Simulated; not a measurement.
Ca3GeO

Input file:

```
crystal:
  lattice:
    - [4.7348941254, 0.0, 0.0]
    - [0.0, 4.7348941254, 0.0]
    - [0.0, 0.0, 4.7368505981]
  atoms:
    - { symbol: Ca, position: [0.5, 0.0, 0.1216535304] }
    - { symbol: Ca, position: [0.0, 0.5, 0.1216535304] }
    - { symbol: Ca, position: [0.0, 0.0, 0.621636544] }
    - { symbol: Ge, position: [0.5, 0.5, 0.6216416662] }
    - { symbol: O, position: [0.0, 0.0, 0.1216147389] }
basis:
  ecutwfc: 420
kpoints:
  mp_grid: { grid: [8, 8, 8] }
hamiltonian:
  xc: pbe
scf:
  occupations: { method: gaussian, width: 0.1 }
output:
  forces: true
  stress: true
  eigenvalues: true
  write_density: true
  write_potential: true
  elf: true
  volumetric_format: npy
relax:
  adjacent_minimum: "off"
  f_tol: 0.01
  max_steps: 80
  cell: { stress_tol: 0.05 }
```

Run with:

```sh
dft run input.yaml --threads 1 --pin off --max-ram 2560MiB --backend cpu --events-out ev --progress --plain --runs-dir out
```

Below, planes, directions and counts refer to the conventional cell (a = 4.73 Å, b = 4.73 Å, c = 4.74 Å, α = 90.00°, β = 90.00°, γ = 90.00°).

The fields are those of the relaxed geometry.

Space group Pm-3m; a cell that goes back to a database of computed crystals (as listed there, or changed since), not necessarily the ambient phase; a generated structure, not necessarily the stable one.

Computed with DFT PBE, scalar-relativistic, plane waves, PAW.

In a PAW calculation such maps are meaningful between the atoms, not at the nuclei.

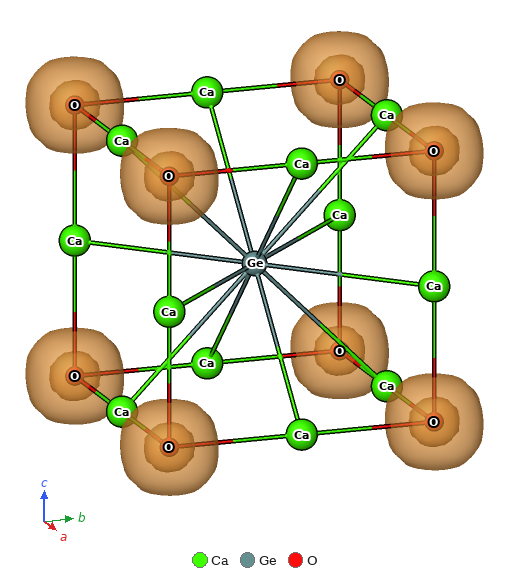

Figure 1. Isosurface of the ELF at 0.75 (orange), seen slightly off an axis. Core shells and regions of very low density are left out. Sticks mark near contacts.

Q: Identify the bonds, lone pairs and shells in this picture.

A: The surface consists of one region wrapped around O (its valence shell), counted in one cell of 5 atoms. Any copies at cell faces, edges or corners count once. Along the contacts the grid gives the following. Ca–O (2.37 Å): the ELF peaks at about 0.85 in the valence shell of O, 0.7 Å from its nucleus, and drops to about 0.05 between the two atoms; no localised pair shows between them. Ca–Ge (3.35 Å): the ELF peaks at about 0.70 in the valence shell of Ge, 1.4 Å from its nucleus, and drops to about 0.10 between the two atoms.

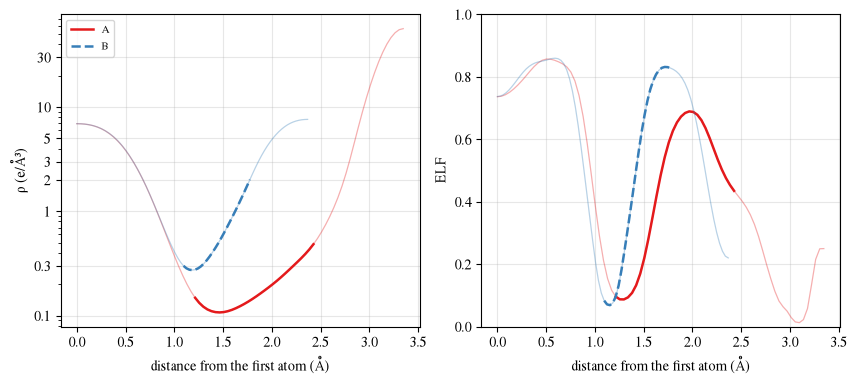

Figure 2. Valence charge density (pseudo) and electron localisation function along straight lines between neighbouring atoms. Thin, pale parts lie inside the atomic spheres.

Q: Which curve belongs to which contact (Ca–Ge and Ca–O)? The first atom named is at distance zero.

A: Curve A: Ca–Ge (3.35 Å): ρ is about 0.12 e/Å³ halfway, with its minimum of 0.11 e/Å³ about 1.5 Å from Ca; the ELF peaks at about 0.70 in the valence shell of Ge, 1.4 Å from its nucleus, and drops to about 0.10 between the two atoms. Curve B: Ca–O (2.37 Å): ρ at the midpoint is about 0.27 e/Å³; the ELF peaks at about 0.85 in the valence shell of O, 0.7 Å from its nucleus, and drops to about 0.05 between the two atoms; no localised pair shows between them.

Q: Does the calculation give a band gap?

A: It is gapless in this calculation (a metal or semimetal).

Timing: the PBE cell relaxation behind this (5 atoms in its input) took 56 s on one thread of Arm Neoverse V1, with a peak memory of 0.46 GiB. The host was shared, and the program was a development build.
